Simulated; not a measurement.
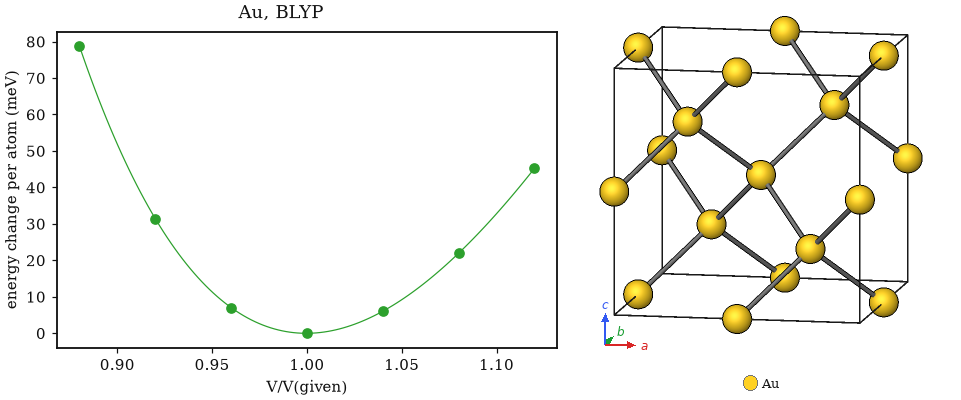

Plotted: energy change per atom against V/V(given) for Au, space group Fd-3m (No. 227). The conventional cell is drawn beside the plot.

Cell as given: a = 4.461 Å, b = 4.461 Å, c = 4.461 Å, α = 60.00°, β = 60.00°, γ = 60.00°; 2 atoms.

Computed with an electronic-structure code: plane-wave DFT, scalar-relativistic PAW made under PBE with cores redone for the functional, no dispersion; the given relaxed cell is scaled uniformly, energy at zero smearing counts from the unscaled cell, pressure at the given Fermi-Dirac smearing is positive in compression. Level: BLYP, no spin polarisation.

- wave cutoff: 420 eV
- smearing width: 0.1 eV
- k mesh: 10×10×10

V(given) is 31.38 Å³/atom.

**How stiff is the solid, and where is its volume at rest?**

A third-order Birch–Murnaghan fit gives V0 = 31.37 Å³/atom, B0 = 41.7 GPa and B′ = 6.0.

Time and hardware: 7 timed runs behind this (BLYP equation of state; inputs of 2 atoms) took 1.3 to 2.2 s of wall time each (median 1.6 s), on 2 threads (processor not recorded). The program was a development build.
